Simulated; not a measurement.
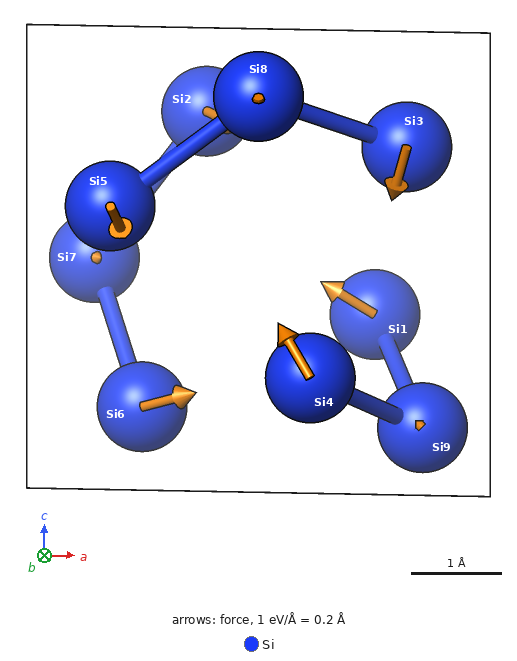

Starting geometry of solid Si (a generated structure, set up in R32) (coarse preliminary run) with the computed forces as orange arrows. The picture is a ball-and-stick view of the cell of the calculation, seen along the b axis.

All numbers below come from DFT PBE, scalar-relativistic, plane waves, PAW.

Input
```yaml
crystal:
  lattice:
    - [3.69339328, 2.13238161, 2.93289461]
    - [-3.69339328, 2.13238161, 2.93289461]
    - [0.0, -4.26476321, 2.93289461]
  atoms:
    - { symbol: Si, position: [0.75126141, 0.82003198, 0.38823867] }
    - { symbol: Si, position: [0.38823867, 0.75126141, 0.82003198] }
    - { symbol: Si, position: [0.82003198, 0.38823867, 0.75126141] }
    - { symbol: Si, position: [0.61176133, 0.17996802, 0.24873859] }
    - { symbol: Si, position: [0.17996802, 0.24873859, 0.61176133] }
    - { symbol: Si, position: [0.24873859, 0.61176133, 0.17996802] }
    - { symbol: Si, position: [0.14605396, 0.85394604, 0.5] }
    - { symbol: Si, position: [0.5, 0.14605396, 0.85394604] }
    - { symbol: Si, position: [0.85394604, 0.5, 0.14605396] }
basis:
  ecutwfc: 420
kpoints:
  mp_grid: { grid: [3, 3, 3] }
hamiltonian:
  xc: pbe
scf:
  occupations: { method: gaussian, width: 0.1 }
  lower_state_search: "off"
output:
  forces: true
  stress: true
  eigenvalues: true
relax:
  adjacent_minimum: "off"
  f_tol: 0.04
  max_steps: 70
  cell: { stress_tol: 0.4 }
```

Command:
```bash
dft run input.yaml --threads 1 --pin off --max-ram 2560MiB --backend cpu --events-out ev --progress --plain --runs-dir out
```

Q: What follows when this structure is relaxed?

A: It isn't relaxed: the largest force vector, on Si atoms, is 3.71 eV/Å. The final displacements follow the starting forces only in part (cosine between the two patterns 0.65). After 7 accepted moves (8 points after the start) the energy has fallen by 6.852 eV per cell of the calculation. The largest force component goes from 3.5 to 0.026 eV/Å. The pressure goes from 39.25 to 0.24 GPa. The SCF was repeated once at an unchanged geometry on a basis and grid sized afresh for the cell, which shifted the energy by 37.4 meV per cell of the calculation at most. The largest moves relative to the cell, 0.28 Å, are those of Si1, Si2, Si3, Si4, Si5 and Si6. Si3 goes roughly along [−1 3 0]. Cell: a = b = c 5.176 → 5.556 Å (+7.3 %), α 91.1° → 84.3°, β 91.1° → 84.3°, γ 91.1° → 84.3°. Volume +22.0 %. Near-neighbour distances that change, for instance: Si1–Si6 2.973 → 3.566 Å, Si7–Si8 2.945 → 3.517 Å, Si1–Si2 2.968 → 2.527 Å, Si1–Si4 2.143 → 2.481 Å. Bond angles that change, for instance: Si1–Si4–Si9 124.4° → 114.2°, Si3–Si9–Si6 101.9° → 109.2°, Si8–Si4–Si9 87.5° → 94.5°. The space group stays R32 (No. 155). The run took 27 s on 1 thread of Arm Neoverse V1, on a shared host, peak memory 0.33 GiB.

Limits of the set-up: the k-point mesh may be coarse for a cell with partly filled bands.
